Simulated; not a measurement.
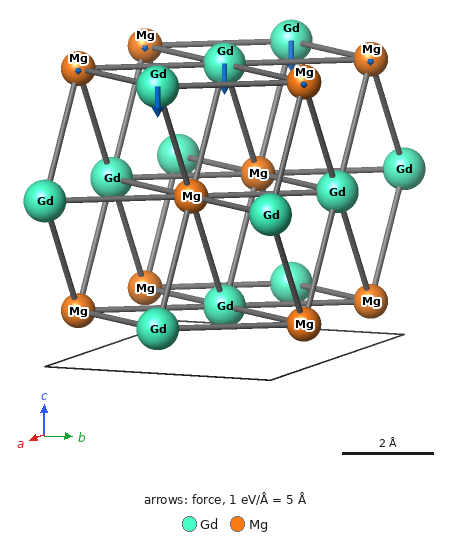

Starting geometry of a slab of composition GdMg (cut from the Pm-3m phase) with the computed forces as blue arrows. The picture is a ball-and-stick view of the 2 × 1 repeat of the cell, outlined in the plane, without the vacuum, seen slightly off an axis.

The slab is the (1 1 0) face of GdMg. 2 atoms are held fixed.

These are results of an electronic-structure code, DFT PBE, scalar-relativistic, plane waves, PAW, not measurements. Settings: plane-wave cutoff 420 eV; k-point mesh 8 × 6 × 1; occupations gaussian; smearing width 0.1 eV; collinear spin; dipole correction; atoms relaxed in a fixed cell; force threshold 0.03 eV/Å; at most 70 steps.

Q: What follows when this structure is relaxed?

A: It isn't relaxed: the largest force vector, on a Gd atom, is 0.14 eV/Å. The atoms end up moving mostly along the starting forces (cosine between the two patterns 0.86). The atom that moves furthest is a Gd atom (0.15 Å along the normal (−c)). By element the largest moves are Gd 0.15 Å, Mg 0.07 Å. The lattice vectors keep their values. Among the contacts that change: Gd–Mg 3.320 → 3.260 Å, Gd–Mg 3.320 → 3.286 Å. Among the angles between lasting bonds that change: Mg–Gd–Mg 180.0° → 177.3°, Gd–Mg–Gd 180.0° → 177.3°. After 2 geometry steps the energy has fallen by 11.6 meV per cell of the calculation. Largest force component: 0.14 eV/Å at the start, 0.017 eV/Å at the end.

The PBE relaxation behind this (6 atoms in its input) took 2.5 min of wall time on 4 threads of Arm Neoverse V1, with a peak memory of 1.5 GiB. Command: `dft run input.yaml --threads 4 --pin off --max-ram 10240MiB --backend cpu --events-out ev --progress --plain --runs-dir out`. The host was shared with other jobs. The program was a development build.
